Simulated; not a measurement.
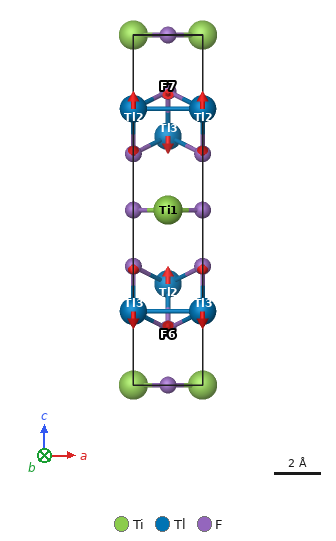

This is a relaxation of crystalline TiTl2F6 (built on the NdCr2B6-71 type type). The starting structure is drawn; red arrows show the displacements (the part carried along by the change of the cell is left out), magnified 5 times.

A ball-and-stick model of the conventional cell (2 times the calculation's cell), seen along the b axis. Lengths and directions refer to the drawn axes.

All numbers below come from DFT, r2SCAN+rVV10, plane waves, PAW. Settings: plane-wave cutoff 500 eV; k-point mesh 8 × 8 × 8; occupations fermi dirac; smearing width 0.03 eV; no spin polarisation; cell and atoms relaxed; force threshold 0.01 eV/Å; at most 120 steps.

What did the optimiser do to the structure, and how much energy did it gain?

The largest moves relative to the cell, 0.16 Å, are those of Tl atoms. Largest moves by element: Tl 0.16 Å, F 0.12 Å. Ti stays in place. The drawn cell changes as follows: a 3.019 → 2.993 Å (−0.9 %), b 6.635 → 6.744 Å (+1.6 %), c 15.263 → 14.524 Å (−4.8 %); the volume changes by −4.1 %. Among the contacts that change: F–Tl 2.401 → 2.349 Å, F–Tl 2.570 → 2.597 Å, Tl–Tl 3.019 → 2.993 Å, Ti–Ti 3.019 → 2.993 Å. Among the angles between lasting bonds that change: F–Tl–F 70.4° → 67.7°. The space group stays Immm (No. 71). The energy falls by 5.2 meV per atom in 5 accepted moves (7 points after the start). Largest force component: 0.14 eV/Å at the start, 0.0016 eV/Å at the end. The pressure goes from −0.26 to 0.01 GPa. The line search rejected the trial step at point 3 of the run, counted from 0. At 1 point the geometry stayed and the basis and grid were re-selected for the new cell (energy shift of 0.5 meV per atom at most each time). Cost: 3.2 min on 4 threads of Arm Neoverse V2, on a shared host, peak memory 1.4 GiB.
